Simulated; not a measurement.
# Run report: In₃AsN₂, single-point calculation (part 2 of 2)

In₃AsN₂ (P3m1, 6 atoms in the cell); DFT, HSE06, plane waves, PAW, no spin polarisation; cutoff 420 eV, 6×6×2 k-mesh, Fermi–Dirac smearing of 0.02 eV. The structure was built on a prototype by a generator; it need not be a known phase. The geometry comes from this level: r2SCAN.

Geometry of the input (Å; fractional positions):
```
3.7420  0.0000  0.0000
-1.8710  3.2406  0.0000
0.0000  0.0000  9.5404
N  0.0000  0.0000  0.0209
N  0.3333  0.6667  0.3139
As 0.6667  0.3333  0.6564
In 0.3333  0.6667  0.0858
In 0.6667  0.3333  0.3776
In 0.0000  0.0000  0.7953
```

### Output, continued
```
--- Per-component energies (eV) ---
  E_band       = -436.552749
  E_kinetic    = 1089.938382
  E_local      = -5757.576540  (includes V_loc(G=0)·N_el)
  E_nonlocal   = 524.176020
  E_hartree    = 2547.390624
  E_xc         = -671.280655
  E_vxc        = -420.939685  (∫ρ·V_xc dr)
  E_exx        = -184.567182  (= α·E_x^exact, valence–valence)
  E_paw        = -14560.740366  (= ΣΔE_a)
  E_vpaw       = -597.798749  (= ΣTr[D̂ρ^β])
  E_aug_tail   = 0.000259  (compensation charges beyond the density's cutoff)
  E_ewald      = -5417.143847
  E_core_change = 0.729149  (= ΣΔE_core)
  E_smearing   = -0.005052  (= −TS)
  E_closure    = -0.000000  (closes the sum)
  Σ components = -22429.079210   (vs F -22429.079210, Δ=0.00e0)
--- Forces (eV/Å), atoms counted from 1 ---
  atom   1  N      0.00000000    -0.00000000    -0.06257924
  atom   2  N     -0.00000000    -0.00000000    -0.01847600
  atom   3  As     0.00000000    -0.00000000     0.02383678
  atom   4  In     0.00000000     0.00000000     0.04020756
  atom   5  In     0.00000000     0.00000000    -0.08385074
  atom   6  In    -0.00000000     0.00000000     0.10084334
  max |Σ_I F_I| component: 1.83e-5 eV/Å
--- Stress (GPa, compression-positive) ---
       -0.809281       0.000000       0.000000
        0.000000      -0.809281       0.000000
        0.000000       0.000000      -0.308791
  P = ⅓ Tr σ = -0.6425 GPa (-6.425 kbar)
--- Band table (eV; the first three rows and the last of 14) ---
  k-point 0: bands = ["-29.1925", "-29.1867", "-29.1867", "-29.1583", "-29.1583", "-8.3037", "-8.0777", "-7.2387", "-7.2387", "-7.2051", "-7.1160", "-7.1160", "-7.0544", "-7.0544", "-7.0345", "-7.0345", "-6.8540", "-6.8540", "-6.8194", "-6.8194", "-6.6040", "-5.4797", "-3.9592", "2.8648", "3.2275", "6.8112", "6.8112", "7.2774", "7.2774", "7.6280", "7.8757", "10.2446", "10.2446", "10.6667", "13.1062", "14.5408", "16.2114"]
  k-point 1: bands = ["-29.1925", "-29.1867", "-29.1867", "-29.1583", "-29.1583", "-8.3024", "-8.0813", "-7.2368", "-7.2368", "-7.1959", "-7.1121", "-7.1121", "-7.0696", "-7.0696", "-7.0263", "-7.0263", "-6.8546", "-6.8546", "-6.8174", "-6.8174", "-6.5639", "-5.6229", "-3.7993", "1.9119", "5.2918", "5.4697", "6.7980", "6.7980", "7.2969", "7.2969", "9.4706", "10.0613", "10.2315", "10.2315", "13.0329", "14.6653", "15.7905"]
  k-point 2: bands = ["-29.1921", "-29.1869", "-29.1867", "-29.1582", "-29.1575", "-8.3103", "-8.1410", "-7.2895", "-7.2120", "-7.1368", "-7.1226", "-7.0832", "-7.0728", "-7.0439", "-7.0177", "-6.9988", "-6.8833", "-6.8584", "-6.8425", "-6.8131", "-6.3221", "-5.2902", "-3.5697", "2.9719", "3.3681", "5.4571", "5.8914", "6.4346", "7.0491", "7.5027", "7.9950", "9.6293", "9.6516", "11.7264", "13.2842", "14.5415", "15.4106"]
  k-point 13: bands = ["-29.1908", "-29.1872", "-29.1871", "-29.1565", "-29.1564", "-8.3435", "-8.3303", "-7.3225", "-7.1957", "-7.1947", "-7.1003", "-7.0350", "-7.0197", "-6.9943", "-6.9451", "-6.9192", "-6.8945", "-6.8843", "-6.8249", "-6.8237", "-4.7579", "-4.7342", "-1.5227", "2.5703", "2.6122", "3.0604", "4.6474", "4.7664", "5.6032", "5.8061", "6.0003", "6.4939", "12.5916", "12.7790", "13.2021", "13.9567", "14.5149"]
```

### File rho_z.tsv
```
# z_ang	rho[e/angstrom^3]
# format = dft-planar-average/11
# lattice	3.741954451	-0.000000000	0.000000000
# lattice	-1.870977226	3.240627614	0.000000000
# lattice	0.000000000	0.000000000	9.540389950
# sites	6
# site	7	0.000000000	0.000000000	0.199406614
# site	7	0.000000000	2.160418410	2.995137684
# site	33	1.870977226	1.080209205	6.262356785
# site	49	0.000000000	2.160418410	0.818997912
# site	49	1.870977226	1.080209205	3.602813378
# site	49	0.000000000	0.000000000	7.587165014
0.000000	5.181230e-1
0.149069	6.489144e-1
0.298137	8.014928e-1
0.447206	9.611393e-1
0.596274	1.088862e0
0.745343	1.136765e0
0.894412	1.065284e0
1.043480	8.796018e-1
1.192549	6.391082e-1
1.341617	4.149976e-1
1.490686	2.526430e-1
1.639755	1.613483e-1
1.788823	1.235084e-1
1.937892	1.173546e-1
2.086960	1.325168e-1
2.236029	1.685786e-1
2.385097	2.295746e-1
2.534166	3.199682e-1
2.683235	4.328808e-1
2.832303	5.548110e-1
2.981372	6.919946e-1
3.130440	8.526179e-1
3.279509	1.011512e0
3.428578	1.121170e0
3.577646	1.133042e0
3.726715	1.019565e0
3.875783	8.066782e-1
4.024852	5.639038e-1
4.173921	3.559346e-1
4.322989	2.146195e-1
4.472058	1.372639e-1
4.621126	1.020234e-1
4.770195	8.933895e-2
4.919264	8.991735e-2
5.068332	1.001196e-1
5.217401	1.192254e-1
5.366469	1.483675e-1
5.515538	1.964252e-1
5.664607	2.960602e-1
5.813675	5.099877e-1
5.962744	8.756047e-1
6.111812	1.285351e0
6.260881	1.487514e0
6.409949	1.335068e0
6.559018	9.708858e-1
6.708087	6.540077e-1
6.857155	5.129436e-1
7.006224	5.344331e-1
7.155292	6.624855e-1
7.304361	8.353834e-1
7.453430	9.771254e-1
7.602498	1.011102e0
7.751567	9.078113e-1
7.900635	7.078105e-1
8.049704	4.861447e-1
8.198773	3.050088e-1
8.347841	1.914162e-1
8.496910	1.381211e-1
8.645978	1.230492e-1
8.795047	1.313475e-1
8.944116	1.601064e-1
9.093184	2.123570e-1
9.242253	2.931736e-1
9.391321	3.996410e-1
```

### File v_z.tsv
```
# z_ang	v_es[eV]	v_tot[eV]
# format = dft-planar-average/11
# xc	hse06
# density_cutoff_ev	1680
# datasets	N=:simpson_from_first_knot:soft:fock:shift=0	As=:simpson_from_first_knot:soft:fock:shift=0	In=:simpson_from_first_knot:soft:fock:shift=0
# lattice	3.741954451	-0.000000000	0.000000000
# lattice	-1.870977226	3.240627614	0.000000000
# lattice	0.000000000	0.000000000	9.540389950
# sites	6
# site	7	0.000000000	0.000000000	0.199406614
# site	7	0.000000000	2.160418410	2.995137684
# site	33	1.870977226	1.080209205	6.262356785
# site	49	0.000000000	2.160418410	0.818997912
# site	49	1.870977226	1.080209205	3.602813378
# site	49	0.000000000	0.000000000	7.587165014
0.000000	2.991692e0	-5.998689e0
0.149069	3.492709e-1	-9.337038e0
0.298137	-1.371806e0	-1.167361e1
0.447206	-1.926895e0	-1.264291e1
0.596274	-1.475823e0	-1.234259e1
0.745343	-4.798696e-1	-1.120747e1
0.894412	5.378979e-1	-9.796260e0
1.043480	1.404977e0	-8.328485e0
1.192549	2.519979e0	-6.459582e0
1.341617	4.086230e0	-4.004919e0
1.490686	5.983739e0	-1.214478e0
1.639755	7.959917e0	1.476399e0
1.788823	9.581656e0	3.311607e0
1.937892	1.057148e1	4.243826e0
2.086960	1.100963e1	4.621063e0
2.236029	1.091928e1	4.218662e0
2.385097	9.918828e0	2.723488e0
2.534166	7.916069e0	9.113477e-2
2.683235	5.173590e0	-3.310207e0
2.832303	2.166820e0	-7.023013e0
2.981372	-3.192738e-1	-1.020123e1
3.130440	-1.750814e0	-1.220898e1
3.279509	-1.982649e0	-1.278291e1
3.428578	-1.288667e0	-1.215966e1
3.577646	-1.763941e-1	-1.082396e1
3.726715	8.593989e-1	-9.323653e0
3.875783	1.813215e0	-7.707167e0
4.024852	3.108348e0	-5.600627e0
4.173921	4.826168e0	-2.945996e0
4.322989	6.806191e0	-4.115060e-2
4.472058	8.741243e0	2.623321e0
4.621126	1.022236e1	4.405157e0
4.770195	1.113760e1	5.298673e0
4.919264	1.165610e1	5.788090e0
5.068332	1.181204e1	5.868541e0
5.217401	1.153806e1	5.377036e0
5.366469	1.066241e1	4.147290e0
5.515538	9.423106e0	2.468243e0
5.664607	8.458968e0	1.021184e0
5.813675	8.108438e0	1.595624e-1
5.962744	8.223864e0	-1.972485e-1
6.111812	8.400024e0	-4.025992e-1
6.260881	8.255805e0	-8.182285e-1
6.409949	7.578413e0	-1.667374e0
6.559018	6.375799e0	-2.964436e0
6.708087	4.727863e0	-4.678019e0
6.857155	3.052290e0	-6.492123e0
7.006224	1.899849e0	-7.883590e0
7.155292	1.318655e0	-8.688926e0
7.304361	9.353183e-1	-9.195210e0
7.453430	6.274398e-1	-9.480298e0
7.602498	5.980126e-1	-9.319847e0
7.751567	9.514997e-1	-8.590283e0
7.900635	1.781324e0	-7.203747e0
8.049704	3.140633e0	-5.126379e0
8.198773	4.952263e0	-2.525086e0
8.347841	6.984912e0	2.258826e-1
8.496910	8.843019e0	2.442448e0
8.645978	1.011926e1	3.678286e0
8.795047	1.075918e1	4.295983e0
8.944116	1.088115e1	4.224083e0
9.093184	1.018534e1	3.092529e0
9.242253	8.455072e0	7.795380e-1
9.391321	5.932852e0	-2.383169e0
```

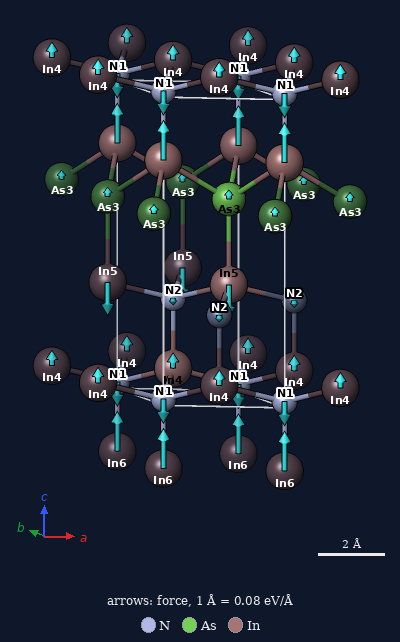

*Forces on the atoms as teal arrows (ball-and-stick view of the cell of the calculation, seen slightly off an axis; neighbours outside the cell are drawn fainter; atoms are numbered from 1 in the order of the input).*

The largest act on In6 (0.10 eV/Å); In5 (0.08 eV/Å); N1 (0.06 eV/Å); In4 (0.04 eV/Å). The geometry is not a stationary point of this energy.

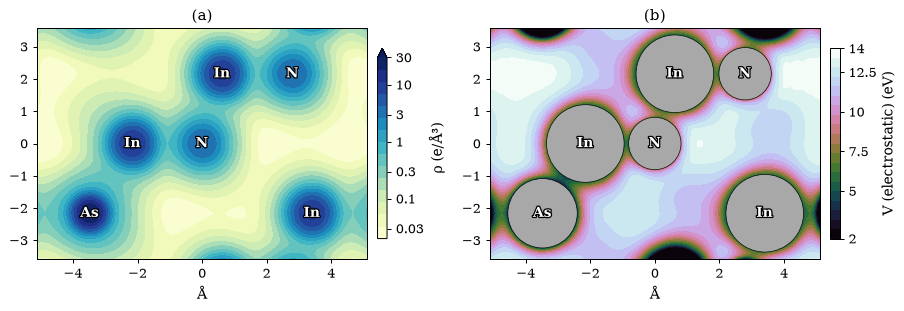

*(a) valence electron density; (b) electrostatic potential energy of an electron on the (110) plane of the conventional cell. Grey discs, where drawn, cover atomic cores.*

The section cuts through N, As and In sites. In–N (2.15 Å): ρ is about 0.59 e/Å³ halfway. In–As (2.53 Å): ρ at the midpoint is about 0.47 e/Å³. In–N (2.25 Å): the density is about 0.49 e/Å³ at the midpoint. Away from the nuclei the density in this plane falls to 0.02 e/Å³ at its lowest. Outside the cores the potential energy rises away from the atoms and is highest about 1.4 Å from the nearest atoms; outside the discs it spans about 11 eV, and its zero is arbitrary. Core electrons are frozen (PAW), so the fields are smoothed inside the atomic spheres.

### Summary

```tsv
quantity	value
outcome	converged
space group (tolerance 0.01 Å)	P3m1 (156)
electrons treated	64
free energy	−22429.0792 eV
Fermi energy	9.673 eV
band gap	none (metallic)
pressure	−0.64 GPa
largest force (length of the vector)	0.101 eV/Å
wall time	85 s (CPU time 5.1 min)
peak memory	2.2 GiB
```

The program warns: the exchange loop's threshold is looser than advised for the stress; the SCF threshold is looser than advised for the printed stress.

Hardware used: 4 threads of Arm Neoverse N1. The host was shared with other jobs. The program was a development build.
